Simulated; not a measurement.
LiV₂O₄

```yaml
crystal:
  lattice:
    - [4.11530, 4.11530, 0.00000]
    - [-4.11530, 0.00000, 4.11530]
    - [8.23061, -8.23061, 8.23061]
  atoms:
    - { symbol: Li, position: [0.00000, 0.00000, 0.12500] }
    - { symbol: Li, position: [0.66667, 0.33333, 0.45833] }
    - { symbol: Li, position: [0.33333, 0.66667, 0.79167] }
    - { symbol: Li, position: [0.00000, 0.00000, 0.87500] }
    - { symbol: Li, position: [0.66667, 0.33333, 0.20833] }
    - { symbol: Li, position: [0.33333, 0.66667, 0.54167] }
    - { symbol: V, position: [0.33333, 0.16667, 0.66667] }
    - { symbol: V, position: [0.00000, 0.50000, 0.00000] }
    - { symbol: V, position: [0.66667, 0.83333, 0.33333] }
    - { symbol: V, position: [0.50000, 0.00000, 0.00000] }
    - { symbol: V, position: [0.16667, 0.33333, 0.33333] }
    - { symbol: V, position: [0.83333, 0.66667, 0.66667] }
    - { symbol: V, position: [0.83333, 0.16667, 0.66667] }
    - { symbol: V, position: [0.50000, 0.50000, 0.00000] }
    - { symbol: V, position: [0.16667, 0.83333, 0.33333] }
    - { symbol: V, position: [0.00000, 0.00000, 0.50000] }
    - { symbol: V, position: [0.66667, 0.33333, 0.83333] }
    - { symbol: V, position: [0.33333, 0.66667, 0.16667] }
    - { symbol: O, position: [0.36693, 0.18347, 0.92087] }
    - { symbol: O, position: [0.03360, 0.51680, 0.25420] }
    - { symbol: O, position: [0.70027, 0.85013, 0.58753] }
    - { symbol: O, position: [0.51680, 0.03360, 0.74580] }
    - { symbol: O, position: [0.18347, 0.36693, 0.07913] }
    - { symbol: O, position: [0.85013, 0.70027, 0.41247] }
    - { symbol: O, position: [0.81653, 0.18347, 0.92087] }
    - { symbol: O, position: [0.48320, 0.51680, 0.25420] }
    - { symbol: O, position: [0.14987, 0.85013, 0.58753] }
    - { symbol: O, position: [0.00000, 0.00000, 0.26260] }
    - { symbol: O, position: [0.66667, 0.33333, 0.59593] }
    - { symbol: O, position: [0.33333, 0.66667, 0.92927] }
    - { symbol: O, position: [0.14987, 0.29973, 0.58753] }
    - { symbol: O, position: [0.81653, 0.63307, 0.92087] }
    - { symbol: O, position: [0.48320, 0.96640, 0.25420] }
    - { symbol: O, position: [0.29973, 0.14987, 0.41247] }
    - { symbol: O, position: [0.96640, 0.48320, 0.74580] }
    - { symbol: O, position: [0.63307, 0.81653, 0.07913] }
    - { symbol: O, position: [0.00000, 0.00000, 0.73740] }
    - { symbol: O, position: [0.66667, 0.33333, 0.07073] }
    - { symbol: O, position: [0.33333, 0.66667, 0.40407] }
    - { symbol: O, position: [0.85013, 0.14987, 0.41247] }
    - { symbol: O, position: [0.51680, 0.48320, 0.74580] }
    - { symbol: O, position: [0.18347, 0.81653, 0.07913] }
```

Space group Fd-3m; built by placing these elements on a known structure type; not relaxed (largest force 0.9 eV/Å); computed pressure about 10 GPa in this cell; not the lowest SCF solution found, which lies 6 meV/atom lower; Hubbard U of 2.63 eV on V d only; spin-polarised.

The calculation used DFT, PAW plane waves, PBE+U.

In a PAW calculation such maps are meaningful between the atoms, not at the nuclei.

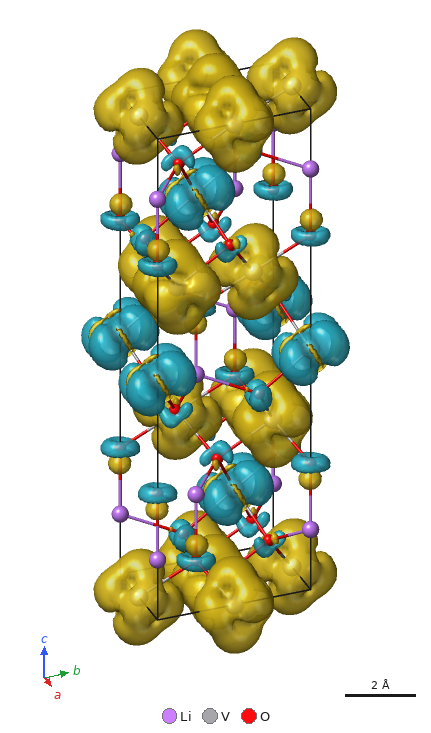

Figure 1. Isosurfaces of the spin density (up minus down) at +0.03 (yellow) and −0.03 e/Å³ (cyan), seen slightly off an axis. Sticks mark near contacts.

Question: Describe the spin distribution.

Answer: The largest spin moments sit on V: +1.3 μB (×9) and −0.7 μB (×3) in one cell of 42 atoms: ferrimagnetic (opposed moments on unlike sites) in this solution. The cell of the calculation (14 atoms) carries 4.0 μB of net spin moment.

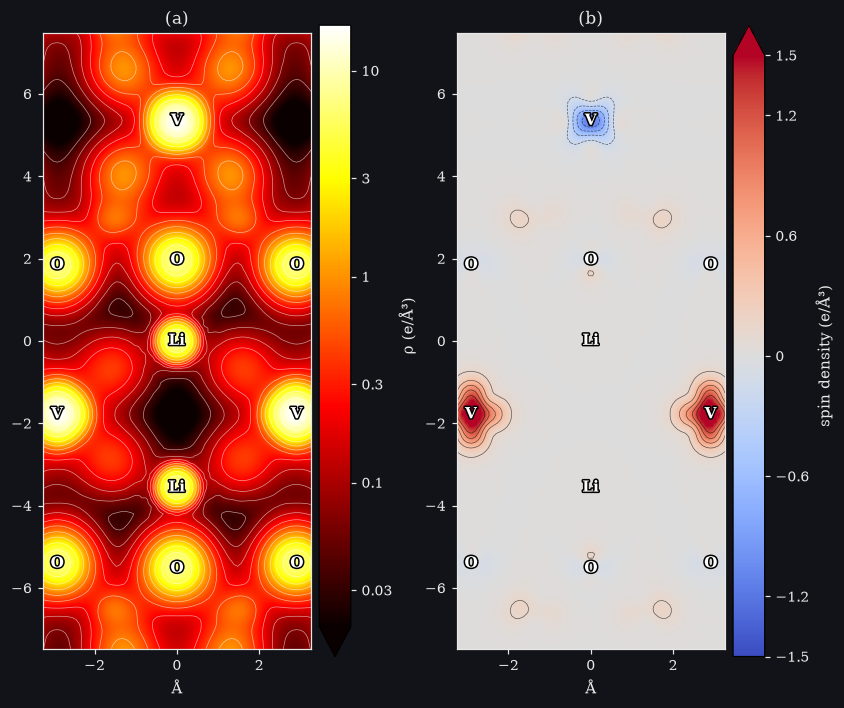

Figure 2. (a) valence charge density (pseudo); (b) spin density on the (010) plane of the cell of the magnetic structure.

Question: Read the bonding off the picture.

Answer:
- Atoms in the plane: Li, V and O.
- Atoms just off the plane (V, 0.8 Å away and O, 0.8 Å away) can leave unmarked features too.
- Li–O (1.96 Å): the density is about 0.36 e/Å³ at the midpoint.
- Between the atoms the lowest density in this plane is 0.01 e/Å³.

Question: Which way does charge flow, and how much by Bader's partition?

Answer: Electrons move from Li and V towards O. Bader charges: Li +0.89, V +1.97 to +2.11 and O −1.23 e.

Run time: the run behind this (14 atoms in its input) needed 6.3 min (wall time) on 2 threads (processor not recorded). The command was `dft run input.yaml --threads 2 --pin off --max-ram 5120MiB --backend cpu --events-out ev --progress --plain --runs-dir out`. The program was a development build.
